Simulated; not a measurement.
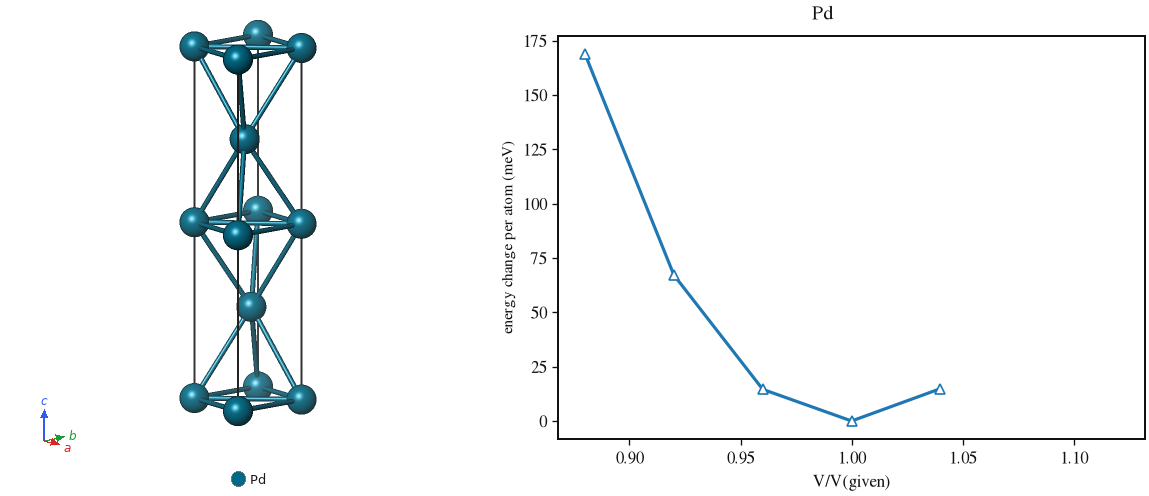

Plotted: energy change per atom against V/V(given) for Pd, space group P6_3/mmc (No. 194). The conventional cell is drawn beside the plot.

Starting cell:
```cif
data_structure
_symmetry_space_group_name_H-M 'P 1'
_symmetry_Int_Tables_number 1
_cell_length_a 2.7356
_cell_length_b 2.7356
_cell_length_c 9.0161
_cell_angle_alpha 90.000
_cell_angle_beta 90.000
_cell_angle_gamma 120.000
_cell_volume 58.43
loop_
_atom_site_label
_atom_site_type_symbol
_atom_site_fract_x
_atom_site_fract_y
_atom_site_fract_z
_atom_site_occupancy
Pd1 Pd 0.00000 0.00000 0.00000 1
Pd2 Pd 0.00000 0.00000 0.50000 1
Pd3 Pd 0.33333 0.66667 0.25000 1
Pd4 Pd 0.66667 0.33333 0.75000 1
```

Computed with an electronic-structure code: plane-wave DFT, scalar-relativistic PAW made under PBE with cores redone for the functional, no dispersion; the given relaxed cell is scaled uniformly, energy at zero smearing counts from the unscaled cell, pressure at the given Fermi-Dirac smearing is positive in compression. Level: PBEsol, no spin polarisation.

wave cutoff 420 eV; smearing width 0.1 eV; k mesh 15×15×4.

V(given) is 14.61 Å³/atom.

The points at V/V(given) 1.08 and 1.12 are left out of the plot. What values does the calculation give there?

```
V/V(given)  energy change per atom (meV)
      1.08                            52
      1.12                           107
```

Run times: 7 timed runs behind this (PBEsol equation of state; inputs of 4 atoms) needed 2.7 to 4.4 s of wall time each (median 3.3 s), on 2 threads of Intel Xeon Platinum 8488C (Sapphire Rapids). Launch command: `dft run input.yaml --threads 2 --pin off --max-ram 5120MiB --backend cpu --events-out ev --progress --plain --runs-dir out`. The hosts were shared with other jobs. The program was a development build.
